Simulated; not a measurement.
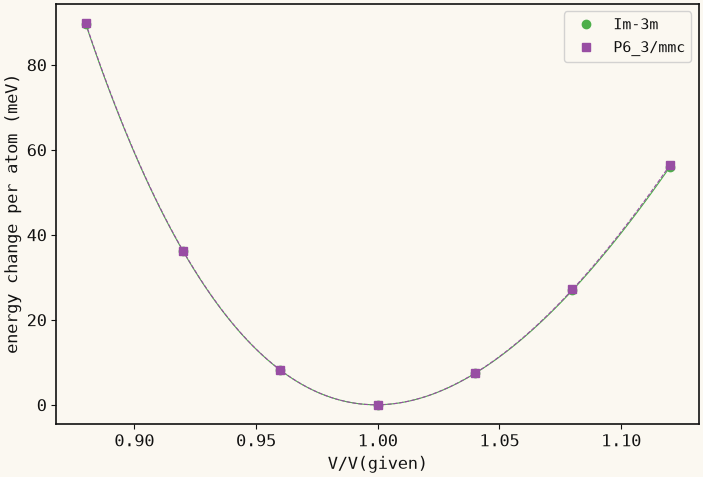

The picture above shows the energy change per atom against V/V(given), with one curve for each structure, for Cu. Each energy curve has its own zero, so the curves don't rank the structures.

How it was computed, with an electronic-structure code: plane-wave DFT, scalar-relativistic PAW made under PBE with cores redone for the functional, no dispersion; the given relaxed cell is scaled uniformly, energy at zero smearing counts from the unscaled cell, pressure at the given Fermi-Dirac smearing is positive in compression. Level: revPBE, no spin polarisation.

- wave cutoff: 420 eV
- smearing width: 0.1 eV

Settings that differ: Im-3m: k mesh 17×17×17; P6_3/mmc: k mesh 16×16×9; V(given) differs: Im-3m 12.32 Å³/atom, P6_3/mmc 12.29 Å³/atom.

Tabulate the plotted points.

Im-3m:
```json
{"V/V(given)": "0.88", "energy change per atom (meV)": "89.65"}
{"V/V(given)": "0.92", "energy change per atom (meV)": "36.17"}
{"V/V(given)": "0.96", "energy change per atom (meV)": "8.13"}
{"V/V(given)": "1.00", "energy change per atom (meV)": "0.00"}
{"V/V(given)": "1.04", "energy change per atom (meV)": "7.41"}
{"V/V(given)": "1.08", "energy change per atom (meV)": "26.96"}
{"V/V(given)": "1.12", "energy change per atom (meV)": "55.95"}
```

P6_3/mmc:
```json
{"V/V(given)": "0.88", "energy change per atom (meV)": "89.85"}
{"V/V(given)": "0.92", "energy change per atom (meV)": "36.27"}
{"V/V(given)": "0.96", "energy change per atom (meV)": "8.16"}
{"V/V(given)": "1.00", "energy change per atom (meV)": "0.00"}
{"V/V(given)": "1.04", "energy change per atom (meV)": "7.46"}
{"V/V(given)": "1.08", "energy change per atom (meV)": "27.16"}
{"V/V(given)": "1.12", "energy change per atom (meV)": "56.40"}
```

Run times: 14 timed runs behind this (revPBE equation of state) took 0.94 to 3.5 s of wall time each (median 1.6 s), on 2 threads (processor not recorded). The program was a development build.
